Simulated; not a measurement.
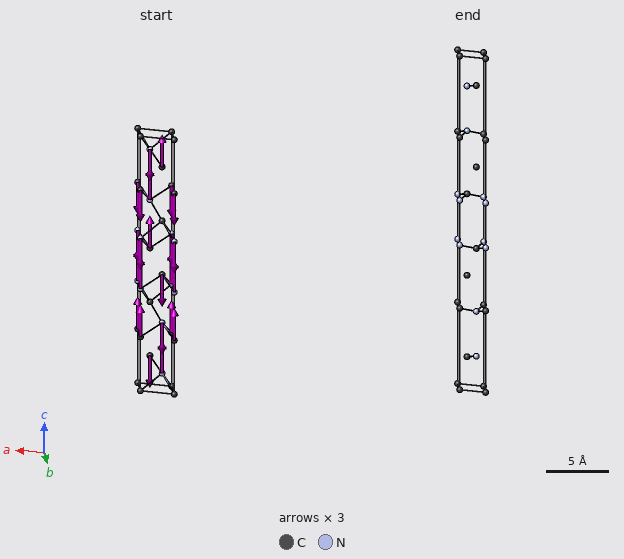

The structure of crystalline C$_{3}$N$_{2}$ (a generated structure, set up in R-3m) (coarse preliminary run) before (left) and after (right) a relaxation, at one scale. The purple arrows give the displacements (the part carried along by the change of the cell is left out), magnified 3 times.

The picture is a ball-and-stick view of the conventional cell (3 times the calculation's cell), seen from a free direction. Lengths and directions refer to the drawn axes.

All numbers below come from DFT PBE, scalar-relativistic, plane waves, PAW.

Input
```yaml
crystal:
  lattice:
    - [1.52854336, 0.88250492, 7.04342538]
    - [-1.52854336, 0.88250492, 7.04342538]
    - [0.0, -1.76500985, 7.04342538]
  atoms:
    - { symbol: C, position: [0.0, 0.0, 0.0] }
    - { symbol: C, position: [0.21170001, 0.21170001, 0.21170001] }
    - { symbol: C, position: [0.78829999, 0.78829999, 0.78829999] }
    - { symbol: "N", position: [0.40079999, 0.40079999, 0.40079999] }
    - { symbol: "N", position: [0.59920001, 0.59920001, 0.59920001] }
basis:
  ecutwfc: 420
kpoints:
  mp_grid: { grid: [6, 6, 6] }
hamiltonian:
  xc: pbe
scf:
  occupations: { method: gaussian, width: 0.1 }
  lower_state_search: "off"
output:
  forces: true
  stress: true
  eigenvalues: true
relax:
  adjacent_minimum: "off"
  f_tol: 0.04
  max_steps: 70
  cell: { stress_tol: 0.4 }
```

Run as
```bash
dft run input.yaml --threads 1 --pin off --max-ram 2560MiB --backend cpu --events-out ev --progress --plain --runs-dir out
```

Summarise the run.

Answer. The largest moves relative to the cell, 0.90 Å, are those of C2 and C3. C3 goes along −c. Largest moves by element: C 0.90 Å, N 0.89 Å. The volume changes by −23.1 %, with a = b 3.057 → 2.341 Å (−23.4 %), c 21.130 → 27.714 Å (+31.2 %). Among the contacts that change: C1–N4 2.269 → 3.072 Å, C2–N5 2.104 → 1.381 Å. The space group stays R-3m (No. 166). After 25 accepted moves (31 points after the start) the energy has fallen by 12.545 eV per cell of the calculation. Largest force component: 3.3 eV/Å at the start, 0.018 eV/Å at the end. The pressure goes from −40.05 to 0.16 GPa. The line search rejected the trial step at point 18 of the run, counted from 0. At 5 points the geometry stayed and the basis and grid were re-selected for the new cell (energy shift of 79.5 meV per cell of the calculation at most each time). Cost: 59 s on 1 thread of Arm Neoverse V1, on a shared host, peak memory 0.33 GiB.
